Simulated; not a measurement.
# CoSi₁₆ (cell with a defect): what the fields show

Input file:

```
crystal:
  lattice:
    - [0.0, 5.43, 5.43]
    - [5.43, 0.0, 5.43]
    - [5.43, 5.43, 0.0]
  atoms:
    - { symbol: Si, position: [0.0, 0.0, 0.0] }
    - { symbol: Si, position: [0.125, 0.125, 0.125] }
    - { symbol: Si, position: [0.0, 0.0, 0.5] }
    - { symbol: Si, position: [0.125, 0.125, 0.625] }
    - { symbol: Si, position: [0.0, 0.5, 0.0] }
    - { symbol: Si, position: [0.125, 0.625, 0.125] }
    - { symbol: Si, position: [0.0, 0.5, 0.5] }
    - { symbol: Si, position: [0.125, 0.625, 0.625] }
    - { symbol: Si, position: [0.5, 0.0, 0.0] }
    - { symbol: Si, position: [0.625, 0.125, 0.125] }
    - { symbol: Si, position: [0.5, 0.0, 0.5] }
    - { symbol: Si, position: [0.625, 0.125, 0.625] }
    - { symbol: Si, position: [0.5, 0.5, 0.0] }
    - { symbol: Si, position: [0.625, 0.625, 0.125] }
    - { symbol: Si, position: [0.5, 0.5, 0.5] }
    - { symbol: Si, position: [0.625, 0.625, 0.625] }
    - { symbol: Co, position: [0.37356726, 0.87690452, 0.36980582], spin: 1.0 }
magnetization:
  spin_polarized: true
basis:
  ecutwfc: 420.0
kpoints:
  mp_grid: { grid: [2, 2, 2] }
hamiltonian:
  xc: lda
  pseudopotentials: { kind: paw, paw: { folder: soft_1 } }
scf:
  occupations: { method: gaussian, width: 0.05 }
  lower_state_search: "off"
relax:
  f_tol: 0.03
  max_steps: 60
  adjacent_minimum: "off"
output:
  write_density: true
  write_potential: true
  elf: true
  volumetric_format: npy
```

Launched as:

```sh
dft run input.yaml --threads 2 --pin off --max-ram 5120MiB --backend cpu --events-out ev --progress --plain --runs-dir out
```

The fields are those of the run's last geometry, not of the input's.

The SCF solution may not be the lowest one; PAW files of the earlier set (soft_1); spin-polarised.

Level of theory: DFT LDA, scalar-relativistic, plane waves, PAW.

Core electrons are frozen (PAW), and the valence fields are smoothed inside the atomic spheres.

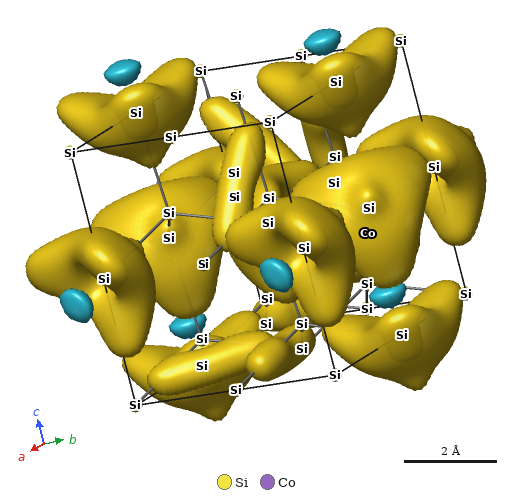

Figure 1. Isosurfaces of the magnetisation density (up minus down) at +0.005 (yellow) and −0.005 e/Å³ (cyan), seen slightly off an axis. Sticks mark near contacts.

Q: Where is the spin, and how is it ordered?

A: The largest spin moments sit on Co: +0.8 μB in one cell of 17 atoms: a single local moment. The cell of the calculation (17 atoms) carries 1.2 μB of net spin moment.

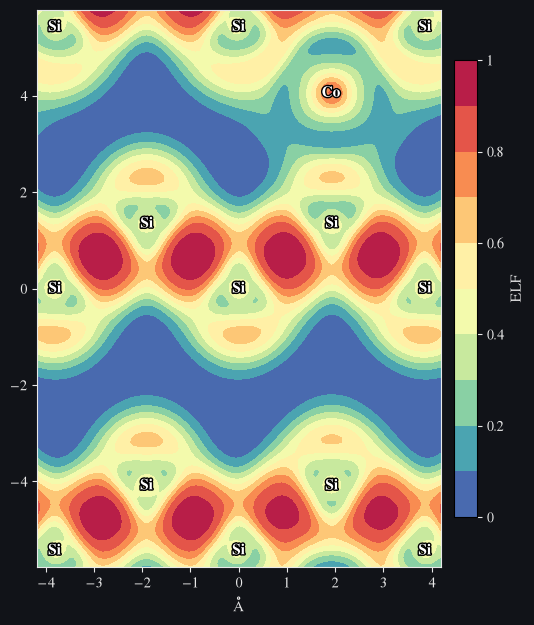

Figure 2. ELF on the (011̄) plane of the calculation cell.

Q: What do the fields say about this system?

A: Atoms in the plane: Si and Co.
Si–Si (2.34 Å): the ELF peaks at about 0.95 between the atoms.
Co–Si (2.36 Å): the ELF peaks at about 0.60 in the valence shell of Si, 0.9 Å from its nucleus, and is about 0.40 at the midpoint.
Co–Si (2.71 Å): the ELF peaks at about 0.65 in the valence shell of Si, 0.9 Å from its nucleus, and is about 0.40 at the midpoint.
The features right at Co lie inside the PAW spheres, where the map follows smoothed inner orbitals and isn't to be read closely.

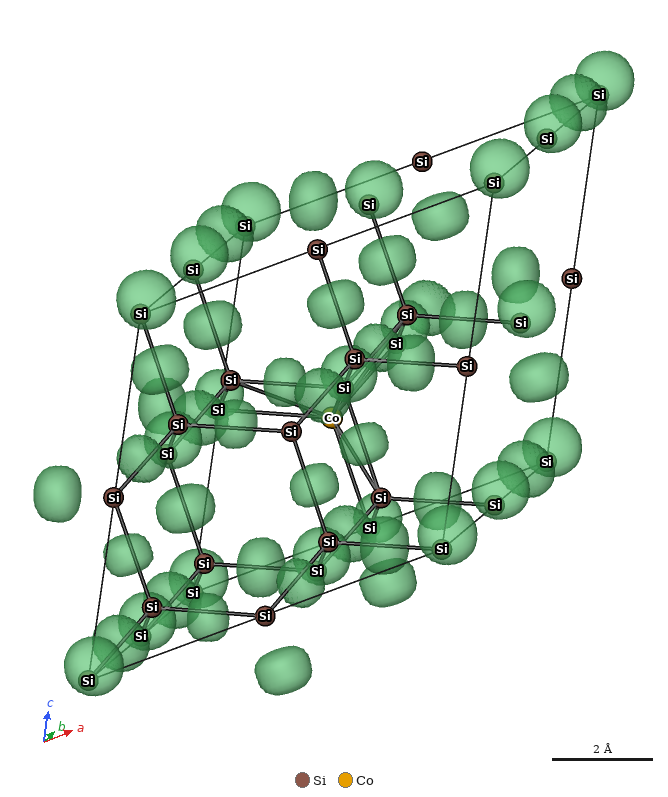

Figure 3. Isosurface of the electron localisation function at 0.85 (green), seen slightly off an axis. Core shells and regions of very low density are left out. Sticks mark near contacts.

Q: Where are the electrons localised?

A: The ELF exceeds this value in 32 regions between bonded Si–Si atoms, counted in one cell of 17 atoms. Any copies at cell faces, edges or corners count once.

Run time: the LDA relaxation behind this (17 atoms in its input) needed 42 s on 2 threads of Arm Neoverse V1, with a peak memory of 0.69 GiB. The host was shared, and the program was a development build.
